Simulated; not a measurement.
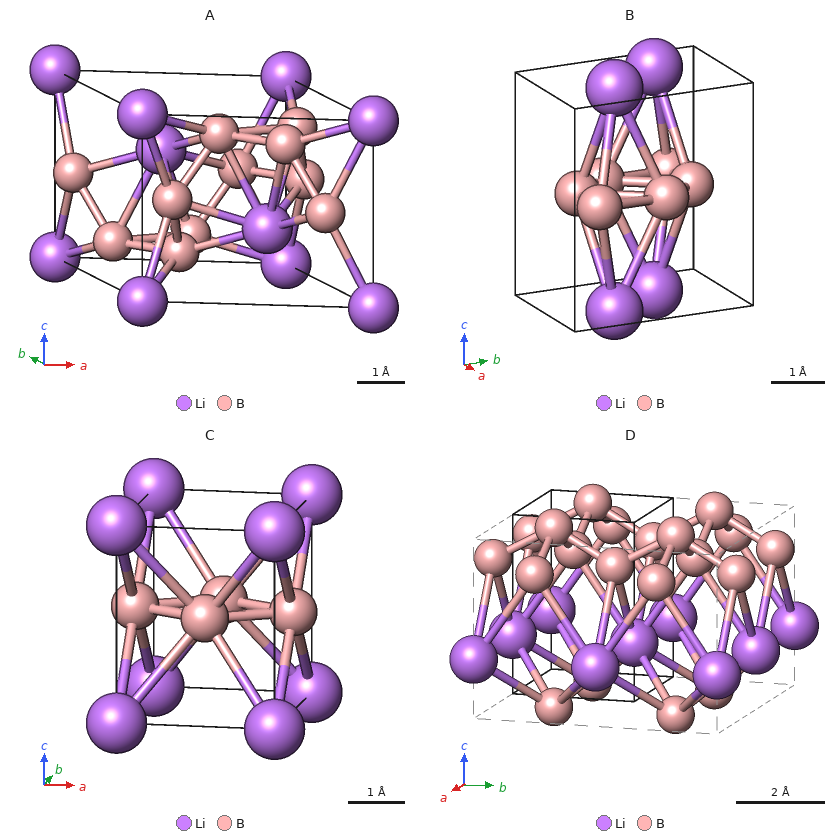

Four structures of LiB3, each relaxed to rest (conventional cells in solid outline, small ones repeated, each panel with its own scale). Method: DFT PBE, scalar-relativistic, plane waves, PAW, without spin polarisation.

Question: What are the structures shown?

Answer: A: 12 atoms a cell on a rhombohedral (trigonal R) lattice, R32; B: 8 atoms a cell on a primitive hexagonal lattice, P6/mmm; C: 4 atoms a cell on a primitive orthorhombic lattice, Pmmm; D: 4 atoms a cell on a primitive tetragonal lattice, P4mm.

Question: Which of these is lowest in energy, and how far above it do the others lie?

Answer: C, then A (+212 meV/atom), B (+336 meV/atom) and D (+382 meV/atom), energies at zero smearing.

Question: Collect the results in a table.

Answer:
| panel | structure | E − E(lowest) (meV/atom) | volume (Å³/atom) | gap (eV) |
| --- | --- | --- | --- | --- |
| C | Pmmm | 0 | 9.1 | metal |
| A | R32 | 212 | 7.6 | metal |
| B | P6/mmm | 336 | 10.2 | metal |
| D | P4mm | 382 | 8.8 | metal |

Some of these may be structure types tried for this composition rather than known phases, and the most stable form need not be among them. Gaps are taken on the k-mesh, the band path or extra points of each run.

Cost: 4 timed runs behind this (PBE cell relaxation; inputs of 4 to 8 atoms) took 43 to 98 s of wall time each, on one thread of various Arm Neoverse and Intel Xeon processors. Launch command of the longest: `dft run input.yaml --threads 1 --pin off --max-ram 2560MiB --backend cpu --events-out ev --progress --plain --runs-dir out`. The hosts were shared with other jobs. The program was a development build.
